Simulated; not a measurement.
# Calculations on EuCuO₂

## 1. Relaxation

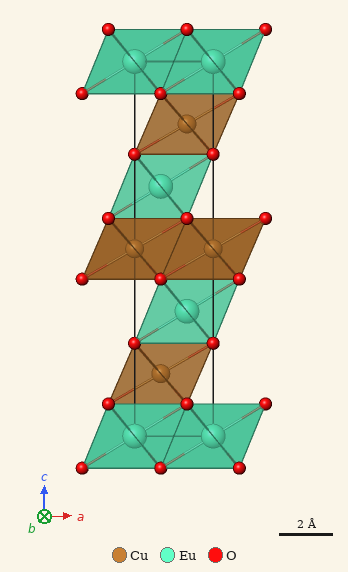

This is the input geometry for a relaxation of crystalline EuCuO$_{2}$ (built on the NaFeO2 type). A polyhedral model of the conventional cell (3 times the calculation's cell), seen along the b axis. Lengths and directions refer to the drawn axes.

Case: volume × 0.980.

All numbers below come from DFT PBE, scalar-relativistic, plane waves, PAW.

Input
```yaml
crystal:
  lattice:
    - [1.7442577092, 1.0070476579, 4.8017771691]
    - [-1.7442577092, 1.0070476579, 4.8017771691]
    - [0.0, -2.0140953159, 4.8017771691]
  atoms:
    - { symbol: Cu, position: [0.5, 0.5, 0.5] }
    - { symbol: Eu, position: [0.0, 0.0, 0.0], spin: 6.78 }
    - { symbol: O, position: [0.2476720224, 0.2476720224, 0.2476720224] }
    - { symbol: O, position: [0.7523279776, 0.7523279776, 0.7523279776] }
basis:
  ecutwfc: 420
  ecutrho_ratio: 4
kpoints:
  mp_grid: { grid: [12, 12, 12] }
hamiltonian:
  xc: pbe
scf:
  occupations: { method: gaussian, width: 0.05 }
output:
  forces: true
  stress: true
  eigenvalues: true
  populations: true
magnetization:
  spin_polarized: true
relax:
  f_tol: 0.01
  max_steps: 40
  cell: { stress_tol: 0.1, fix: [volume] }
```

Run as
```bash
dft run input.yaml --threads 2 --pin off --max-ram 2662MiB --backend cpu --events-out ev --progress --plain --runs-dir out
```

Where does the relaxation end?

The largest moves relative to the cell, 0.011 Å, are those of O3 and O4. O4 goes along +c. Eu and Cu stay in place. The drawn cell changes at constant volume: a = b 3.489 → 3.498 Å (+0.3 %), c 14.405 → 14.325 Å (−0.6 %). Some distances before and after: Eu2–Eu2 3.489 → 3.498 Å, Eu2–O3 2.362 → 2.369 Å, Cu1–Eu2 3.134 → 3.127 Å. The space group stays R-3m (No. 166). After 2 accepted moves (3 points after the start) the energy has fallen by 0.4 meV per atom. Largest force component: 0.091 eV/Å at the start, 0.0015 eV/Å at the end. Pressure: 2.70 GPa at the start and 2.18 GPa at the end. At 1 point the geometry stayed and the basis and grid were re-selected for the new cell (energy shift of less than 0.05 meV per atom at most each time). Cost: 2.1 min on 2 threads of Intel(R) Xeon(R) Platinum 8259CL CPU @ 2.50GHz (Skylake/Cascade Lake), with other jobs on the host, peak memory 0.81 GiB.

Step by step:

| step | E − E(0), meV/atom | largest force component, eV/Å | pressure, GPa | note |
| --- | --- | --- | --- | --- |
| 0 | 0.00 | 0.0911 | 2.70 |  |
| 1 | -0.42 | 0.0103 | 2.18 |  |
| 2 | -0.42 | 0.0015 | 2.18 |  |
| 3 | -0.42 | 0.0015 | 2.18 | same geometry, new basis |

Final geometry:

```
Cu Eu O
1.0
     1.74914    1.00987    4.77499
    -1.74914    1.00987    4.77499
     0.00000   -2.01974    4.77499
Cu Eu O
1 1 2
Direct
  0.50000 0.50000 0.50000
  0.00000 0.00000 0.00000
  0.24689 0.24689 0.24689
  0.75311 0.75311 0.75311
```

Limits of the set-up: 4f states are treated without a Hubbard U.

## 2. Relaxation

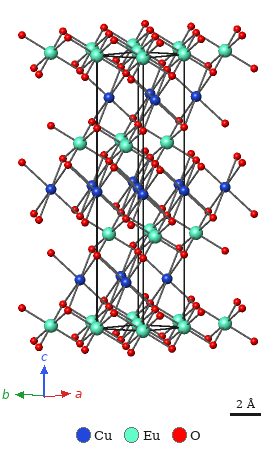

A crystal of EuCuO2 (built on the NaFeO2 type), before the relaxation. Style: ball-and-stick. Shown: the conventional cell (3 times the calculation's cell), repeated 2 × 2 × 1 with one cell outlined, from a free direction. Lengths and directions refer to the drawn axes.

Level of theory: DFT PBE, scalar-relativistic, plane waves, PAW.

The input:
```yaml
crystal:
  lattice:
    - [1.7341159141, 1.0011922898, 6.2955025031]
    - [-1.7341159141, 1.0011922898, 6.2955025031]
    - [0.0, -2.0023845796, 6.2955025031]
  atoms:
    - { symbol: Cu, position: [0.5, 0.5, 0.5] }
    - { symbol: Eu, position: [0.0, 0.0, 0.0], spin: 6.0 }
    - { symbol: O, position: [0.2667, 0.2667, 0.2667] }
    - { symbol: O, position: [0.7333, 0.7333, 0.7333] }
basis:
  ecutwfc: 420
  ecutrho_ratio: 4
kpoints:
  mp_grid: { grid: [12, 12, 12] }
hamiltonian:
  xc: pbe
scf:
  occupations: { method: gaussian, width: 0.05 }
output:
  forces: true
  stress: true
  eigenvalues: true
  populations: true
magnetization:
  spin_polarized: true
relax:
  f_tol: 0.01
  max_steps: 60
  cell: { stress_tol: 0.04 }
```

Launched with:
```bash
dft run input.yaml --threads 2 --pin off --max-ram 2662MiB --backend cpu --events-out ev --progress --plain --runs-dir out
```

Question: What does the optimiser find from here?

Answer: After 8 accepted moves (11 points after the start) the energy has fallen by 287 meV per atom. Largest force component: 0.19 eV/Å at the start, 0.00013 eV/Å at the end. The pressure goes from −6.91 to −0.01 GPa. The line search rejected the trial step at point 8 of the run, counted from 0. At 2 points the geometry stayed and the basis and grid were re-selected for the new cell (energy shift of 2.4 meV per atom at most each time). The largest moves relative to the cell, 0.28 Å, are those of O3 and O4. O3 goes along −c. Eu and Cu stay in place. Cell: a = b 3.468 → 3.512 Å (+1.3 %), c 18.887 → 14.503 Å (−23.2 %). Volume −21.3 %. Near-neighbour distances that change, for instance: Cu1–Eu2 3.731 → 3.155 Å, Cu1–O3 2.753 → 2.343 Å, Eu2–Eu2 3.468 → 3.512 Å, Eu2–O3 2.365 → 2.378 Å. The space group stays R-3m (No. 166). The run took 10 min on 2 threads of Intel(R) Xeon(R) Platinum 8259CL CPU @ 2.50GHz (Skylake/Cascade Lake), on a shared host, peak memory 0.9 GiB.

Final geometry:

```xyz
4
Lattice="1.7560 1.0139 4.8342 -1.7560 1.0139 4.8342 0.0000 -2.0277 4.8342" Properties=species:S:1:pos:R:3 pbc="T T T"
Cu    0.0000    0.0000    7.2513
Eu    0.0000   -2.0277    4.8342
O     0.0000    0.0000    3.5919
O     0.0000    0.0000   10.9108
```

The end point in the same view:

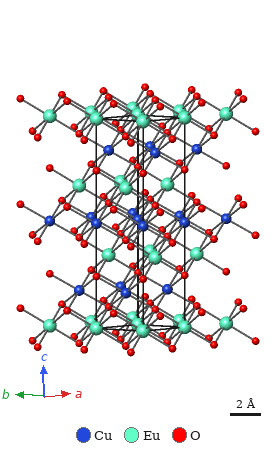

Limits of the set-up: 4f states are treated without a Hubbard U.

## 3. A change

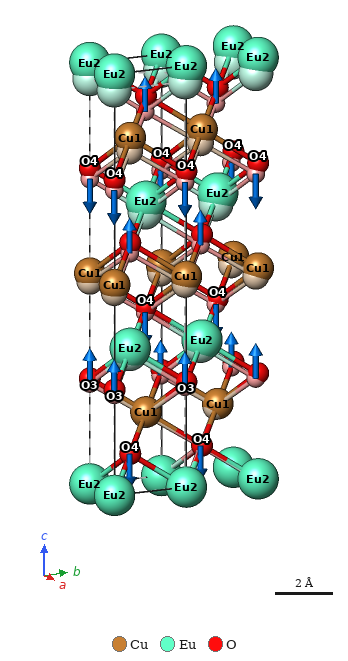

Crystalline EuCuO$_{2}$ (built on the NaFeO2 type), drawn pale, and a changed version of it, drawn solid. The blue arrows show how the atoms are displaced (without the part that the change of the cell carries along), magnified 30 times. A ball-and-stick model of the conventional cell (3 times the calculation's cell), repeated 1 × 2 × 1 with one cell outlined, seen slightly off an axis. Lengths and directions refer to the drawn axes.

Computed with DFT PBE, scalar-relativistic, plane waves, PAW. Set-up: plane-wave cutoff 420 eV; k-point mesh 12 × 12 × 12; occupations gaussian; smearing width 0.05 eV; collinear spin.

Describe the change and its computed effect.

The volume is changed by +7.0 %. The cell's shape and the atoms are relaxed at that volume. The energy rises by 18.1 meV per atom. The pressure goes from 0.0 to −6.0 GPa. The absolute magnetisation per cell goes from 6.89 to 6.90 μB (net moment 6.00 and 6.00 μB). The volume changes by +7.0 %, with a = b 3.512 → 3.563 Å (+1.5 %), c 14.503 → 15.077 Å (+4.0 %). The largest moves relative to the cell, 0.043 Å, are those of O3 and O4. O3 goes along +c. Eu and Cu stay in place. Some distances before and after: Cu–O 2.343 → 2.414 Å, Eu–O 2.378 → 2.407 Å. The space group stays R-3m (No. 166).

Limits of the set-up: 4f states are treated without a Hubbard U.
